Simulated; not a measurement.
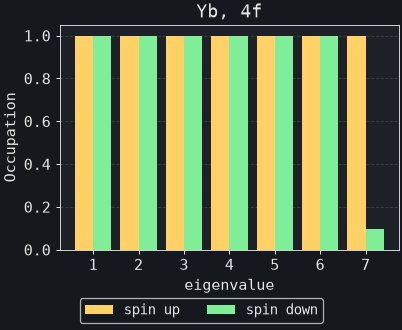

Eigenvalues of the local occupation matrix of the f shell (Löwdin-orthogonalised atomic projectors). System: NaYbS₂, space group R-3m (No. 166), 4 atoms in the cell, NaFeO2 type. DFT PBE+U, scalar-relativistic, plane waves, PAW, Ueff = 6 eV on Yb f, spin-polarised, 8×8×8 k mesh, 420 eV cutoff.

Counting eigenvalues over 0.6 as filled, Yb has 13 filled f states (f¹³), 7 up and 6 down; the eigenvalues sum to 13.1. The small eigenvalues come from mixing with neighbours' orbitals.

The atoms aren't at rest in this cell (largest force 1.4 eV/Å), so the relaxed material can differ. The cell is at 5 GPa in this functional. Spin-orbit coupling is left out, which matters for Yb. Open shells can settle in several states, and this one need not be the lowest.

The PBE+U single point behind this (4 atoms in its input) took 7.3 s (wall time) on 4 threads of Arm Neoverse V1, with a peak memory of 0.7 GiB. The host was shared with other jobs. The program was a development build.
